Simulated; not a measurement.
**Run report: PtSe$_{2}$, single-point calculation (part 2 of 2)**

PtSe$_{2}$ (6 atoms in the cell); DFT LDA, non-collinear, scalar-relativistic, plane waves, PAW; cutoff 420 eV, 5×5×5 k-mesh, Gaussian smearing of 0.05 eV, non-collinear spins. The structure was built on a prototype by a generator; it need not be a known phase. It belongs to a series of runs on one base structure; here: canted directions free.

Geometry of the input (Å; fractional positions):
```
0.0000  3.1218  3.1218
3.1218  0.0000  3.1218
6.2436  6.2436  0.0000
Pt 0.0000  0.0000  0.0000
Se 0.2500  0.2500  0.1250
Se 0.7500  0.7500  0.3750
Pt -0.0000  0.0000  0.5000
Se 0.2500  0.2500  0.6250
Se 0.7500  0.7500  0.8750
```

## Output, continued
```
  k-point 0: bands = ["-85.9747", "-85.9747", "-85.9746", "-85.9746", "-40.0989", "-40.0989", "-40.0989", "-40.0989", "-40.0988", "-40.0988", "-40.0988", "-40.0988", "-40.0962", "-40.0962", "-40.0954", "-40.0954", "-35.8774", "-35.8774", "-35.8774", "-35.8774", "-35.8736", "-35.8736", "-35.8730", "-35.8730", "-35.8726", "-35.8726", "-35.8721", "-35.8721", "-35.8721", "-35.8721", "-35.8719", "-35.8719", "-35.8719", "-35.8719", "-35.8717", "-35.8717", "-35.8717", "-35.8717", "-35.8710", "-35.8710", "-35.8700", "-35.8700", "-35.8700", "-35.8700", "-35.8694", "-35.8694", "-35.8694", "-35.8694", "-35.8688", "-35.8688", "-35.8688", "-35.8688", "-35.8654", "-35.8654", "-35.8654", "-35.8654", "-2.7830", "-2.7830", "-1.1843", "-1.1843", "-0.8307", "-0.8307", "1.1827", "1.1827", "6.5921", "6.5921", "6.5932", "6.5932", "6.5932", "6.5932", "7.2922", "7.2922", "7.2922", "7.2922", "7.7654", "7.7654", "9.5313", "9.5313", "9.5313", "9.5313", "9.6633", "9.6633", "9.6634", "9.6634", "9.6765", "9.6765", "9.6886", "9.6886", "9.6886", "9.6886", "10.9324", "10.9324", "12.1617", "12.1617", "12.1649", "12.1649", "12.1649", "12.1649", "13.5848", "13.5848", "13.5858", "13.5858", "13.5858", "13.5858", "13.7125", "13.7125", "13.7125", "13.7125", "14.9846", "14.9846", "16.6683", "16.6683", "16.6697", "16.6697", "16.6697", "16.6697", "17.8350", "17.8350", "19.5442", "19.5442"]
  k-point 1: bands = ["-85.9747", "-85.9746", "-85.9746", "-85.9746", "-40.0989", "-40.0989", "-40.0989", "-40.0989", "-40.0988", "-40.0988", "-40.0988", "-40.0988", "-40.0961", "-40.0961", "-40.0955", "-40.0955", "-35.8771", "-35.8771", "-35.8771", "-35.8771", "-35.8737", "-35.8737", "-35.8735", "-35.8735", "-35.8735", "-35.8735", "-35.8734", "-35.8734", "-35.8721", "-35.8721", "-35.8717", "-35.8717", "-35.8717", "-35.8717", "-35.8714", "-35.8714", "-35.8714", "-35.8714", "-35.8710", "-35.8710", "-35.8696", "-35.8696", "-35.8696", "-35.8696", "-35.8689", "-35.8689", "-35.8689", "-35.8689", "-35.8689", "-35.8689", "-35.8689", "-35.8689", "-35.8657", "-35.8657", "-35.8657", "-35.8657", "-2.6972", "-2.6972", "-1.5822", "-1.5822", "-0.4182", "-0.4182", "1.0241", "1.0241", "6.6518", "6.6518", "6.6518", "6.6518", "6.8509", "6.8509", "7.2197", "7.2197", "7.2197", "7.2197", "8.0397", "8.0397", "9.2303", "9.2303", "9.3214", "9.3214", "9.3214", "9.3214", "9.4621", "9.4621", "9.4621", "9.4621", "10.2449", "10.2449", "10.2449", "10.2449", "11.2898", "11.2898", "11.3453", "11.3453", "12.0216", "12.0216", "12.0216", "12.0216", "13.3142", "13.3142", "13.5415", "13.5415", "13.5415", "13.5415", "13.6851", "13.6851", "13.6851", "13.6851", "15.5073", "15.5073", "16.9839", "16.9839", "16.9839", "16.9839", "17.1540", "17.1540", "17.3789", "17.3789", "19.9552", "19.9552"]
  k-point 2: bands = ["-85.9747", "-85.9746", "-85.9746", "-85.9746", "-40.0989", "-40.0989", "-40.0989", "-40.0989", "-40.0988", "-40.0988", "-40.0988", "-40.0988", "-40.0959", "-40.0959", "-40.0957", "-40.0957", "-35.8763", "-35.8763", "-35.8763", "-35.8763", "-35.8750", "-35.8750", "-35.8750", "-35.8750", "-35.8738", "-35.8738", "-35.8738", "-35.8738", "-35.8716", "-35.8716", "-35.8716", "-35.8716", "-35.8715", "-35.8715", "-35.8714", "-35.8714", "-35.8714", "-35.8714", "-35.8711", "-35.8711", "-35.8693", "-35.8693", "-35.8693", "-35.8693", "-35.8691", "-35.8691", "-35.8691", "-35.8691", "-35.8676", "-35.8676", "-35.8676", "-35.8676", "-35.8664", "-35.8664", "-35.8664", "-35.8664", "-2.4483", "-2.4483", "-2.0615", "-2.0615", "0.1197", "0.1197", "0.6267", "0.6267", "6.8137", "6.8137", "6.8137", "6.8137", "7.0316", "7.0316", "7.0316", "7.0316", "7.5205", "7.5205", "8.3823", "8.3823", "8.8309", "8.8309", "9.2247", "9.2247", "9.2247", "9.2247", "9.3158", "9.3158", "9.3158", "9.3158", "10.0004", "10.0004", "10.9207", "10.9207", "10.9207", "10.9207", "11.5705", "11.5705", "11.5705", "11.5705", "11.9334", "11.9334", "12.6507", "12.6507", "13.5392", "13.5392", "13.5392", "13.5392", "13.6133", "13.6133", "13.6133", "13.6133", "16.1557", "16.1557", "16.7249", "16.7249", "17.7834", "17.7834", "17.7834", "17.7834", "18.4317", "18.4317", "18.8555", "18.8555"]
  k-point 18: bands = ["-85.9746", "-85.9746", "-85.9746", "-85.9746", "-40.0994", "-40.0994", "-40.0994", "-40.0994", "-40.0991", "-40.0991", "-40.0991", "-40.0991", "-40.0957", "-40.0957", "-40.0957", "-40.0957", "-35.8755", "-35.8755", "-35.8749", "-35.8749", "-35.8739", "-35.8739", "-35.8737", "-35.8737", "-35.8730", "-35.8730", "-35.8727", "-35.8727", "-35.8726", "-35.8726", "-35.8724", "-35.8724", "-35.8710", "-35.8710", "-35.8710", "-35.8710", "-35.8707", "-35.8707", "-35.8707", "-35.8707", "-35.8706", "-35.8706", "-35.8704", "-35.8704", "-35.8703", "-35.8703", "-35.8702", "-35.8702", "-35.8687", "-35.8687", "-35.8685", "-35.8685", "-35.8678", "-35.8678", "-35.8671", "-35.8671", "-1.1178", "-1.1178", "-1.1018", "-1.1018", "-0.6404", "-0.6404", "-0.5610", "-0.5610", "5.9192", "5.9192", "6.2463", "6.2463", "6.6192", "6.6192", "6.7889", "6.7889", "7.8664", "7.8664", "7.9590", "7.9590", "8.4572", "8.4572", "8.5589", "8.5589", "9.1320", "9.1320", "9.2913", "9.2914", "9.8333", "9.8333", "9.8552", "9.8552", "10.4527", "10.4527", "10.4712", "10.4712", "11.0287", "11.0287", "11.0699", "11.0699", "11.9446", "11.9446", "12.4478", "12.4478", "13.6427", "13.6427", "13.7092", "13.7092", "14.4016", "14.4016", "14.8636", "14.8637", "16.1122", "16.1122", "16.5149", "16.5149", "18.9518", "18.9518", "19.0596", "19.0596", "20.8451", "20.8451", "20.9796", "20.9796"]
--- Löwdin populations: 6 sites ---
  site symbol       q [e]
     0     Pt     17.5942
     1     Se     16.0852
     2     Se     16.0852
     3     Pt     17.5942
     4     Se     16.0852
     5     Se     16.0852
  spilling = 0.004709 (of n_electrons = 100.000000)
--- Occupation matrices: 2 shells (Löwdin-built; ε = 2.00e-2, provisional) ---
  Pt0 d_5D: site group Oh (m-3m); on the run's cell D3d (-3m)
  Pt0 d_5D spinor Tr n = 8.8807  λ = 0.835 0.835 0.835 0.835 0.836 0.836 0.967 0.967 0.967 0.967  [6× xz 0.33 (T2g 1.00) T2g(1.00)/Eg(0.67) | 4× z2 0.50 (Eg 1.00) Eg(1.00)/Eg(1.00)]
  Pt3 d_5D: site group Oh (m-3m); on the run's cell D3d (-3m)
  Pt3 d_5D spinor Tr n = 8.8807  λ = 0.835 0.835 0.835 0.835 0.836 0.836 0.967 0.967 0.967 0.967  [6× xz 0.33 (T2g 1.00) T2g(1.00)/Eg(0.67) | 4× z2 0.50 (Eg 1.00) Eg(1.00)/Eg(1.00)]
  Tr n, λ and their labels are of the run-group-symmetrised matrices; stabiliser: 48 of 48 elements of G0×{1,Θ} up to a turn of all spins (closed), max defect 4.7e-15 at τ = 4.2e-3
```

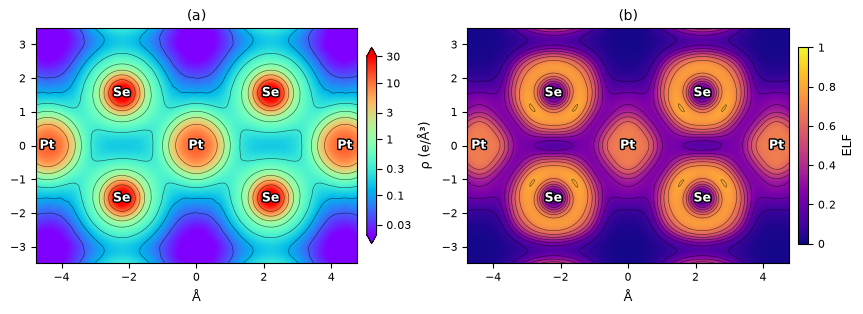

Figure 1. (a) valence charge density (pseudo); (b) ELF on the (11̄0) plane of the calculation cell. Atoms in the plane: Pt and Se. Pt–Se (2.70 Å): the density is about 0.39 e/Å³ at the midpoint; the ELF peaks at about 0.80 in the valence shell of Se, 0.8 Å from its nucleus, and drops to about 0.25 between the two atoms. Away from the nuclei the density in this plane falls to 0.01 e/Å³ at its lowest. The strong features right at Pt lie inside the PAW spheres (semicore, d or f shells) and say nothing about bonding. In a PAW calculation such maps are meaningful between the atoms, not at the nuclei.

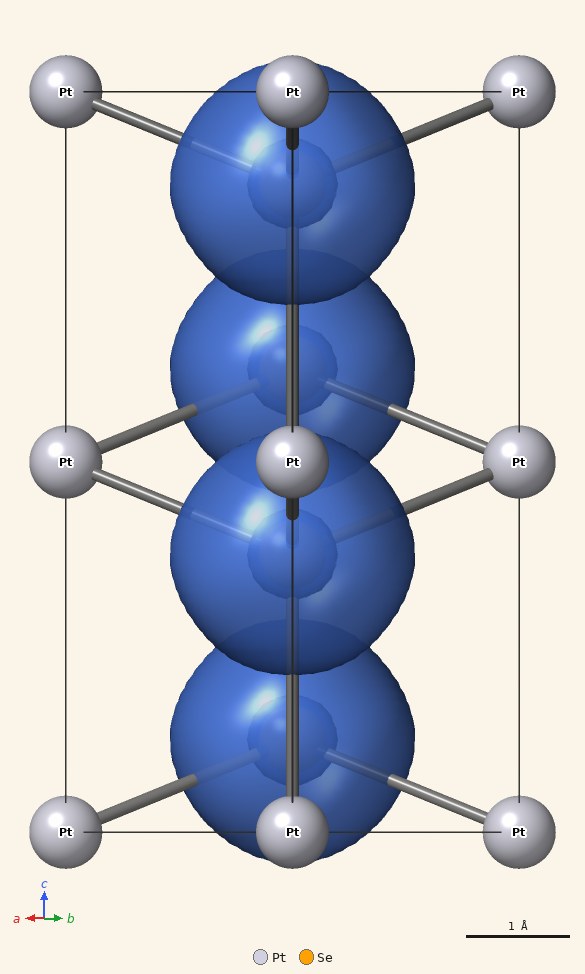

Figure 2. Isosurface of the electron localisation function at 0.55 (blue), seen along [110]. Core shells and regions of very low density are left out. Sticks mark near contacts. The outline is the calculation cell. Values along the shortest contacts: Pt–Se (2.70 Å): the ELF peaks at about 0.80 in the valence shell of Se, 0.8 Å from its nucleus, and drops to about 0.25 between the two atoms.

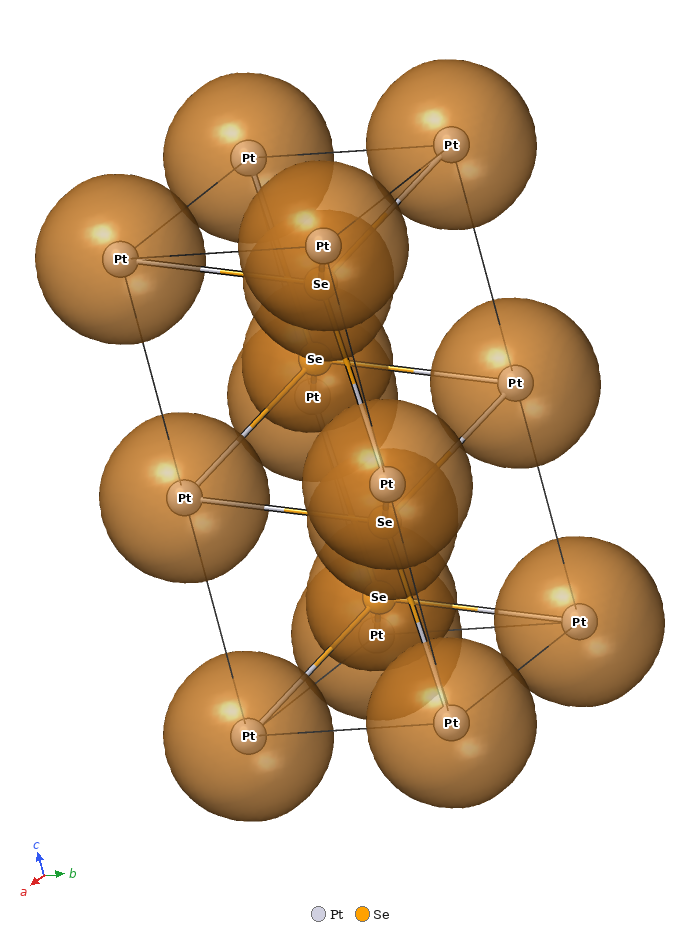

Figure 3. Isosurface of the valence electron density at 0.6 e/Å³ (orange), seen slightly off an axis. Sticks mark near contacts. The outline is the calculation cell. At this value the density breaks into separate islands; it holds about 80 % of the electrons treated as valence (semicore included). It is pinched off along the Pt–Se (2.70 Å) contacts. On the grid the lowest density along these lines, outside the cores, is 0.39 e/Å³ (Pt–Se, 2.70 Å).

Cost: the run behind this (6 atoms in its input) took 77 s on 4 threads of Arm Neoverse N1, with a peak memory of 1.2 GiB. Launch command: `dft run input.yaml --threads 4 --pin off --max-ram 6144MiB --backend cpu --events-out ev --progress --plain --runs-dir out`. The host was shared, and the program was a development build.
